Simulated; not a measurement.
System: Li₂S, space group Fm-3m (No. 225) (cell built by us, not taken from a database).

The given structure:
```yaml
crystal:
  lattice:
    - [0.00000, 2.85284, 2.85284]
    - [2.85284, 0.00000, 2.85284]
    - [2.85284, 2.85284, 0.00000]
  atoms:
    - { symbol: Li, position: [0.75000, 0.75000, 0.75000] }
    - { symbol: Li, position: [0.25000, 0.25000, 0.25000] }
    - { symbol: S, position: [0.00000, 0.00000, 0.00000] }
```

Computed with an electronic-structure code: harmonic phonon frequencies at the irreducible points of a q mesh with atoms at rest in the given cell, q in fractions of the reciprocal cell vectors, no long-range term at q = 0, imaginary frequencies are negative, the first points where there are many; plane waves with PAW datasets. Level: PBE, no spin polarisation.

```
      setting            value
  wave cutoff           420 eV
       k mesh            8×8×8
  occupations            fixed
     pressure            0 GPa
phonon method  linear response
       q mesh            2×2×2
```

What does the calculation give for the phonon frequencies at several wave vectors (in fractions of the reciprocal vectors of the given cell)?

No frequency is imaginary, so the structure is stable to these displacements at the wave vectors computed. The highest mode among the wave vectors computed lies at 497.7 cm⁻¹, at (0 −0.5 −0.5) (at the zone centre itself the field of polar modes is left out).

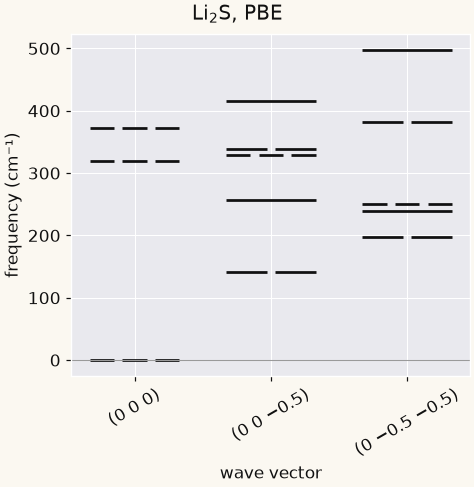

Imaginary frequencies are drawn as negative.

Timing: the PBE phonon run behind this took 61 s (wall time) on one thread of Arm Neoverse V2, with a peak memory of 0.59 GiB. Command: `dft run input.yaml --threads 1 --pin off --max-ram 2048MiB --backend cpu --events-out ev --progress --plain --runs-dir out`. The host was shared with other jobs. The program was a development build.
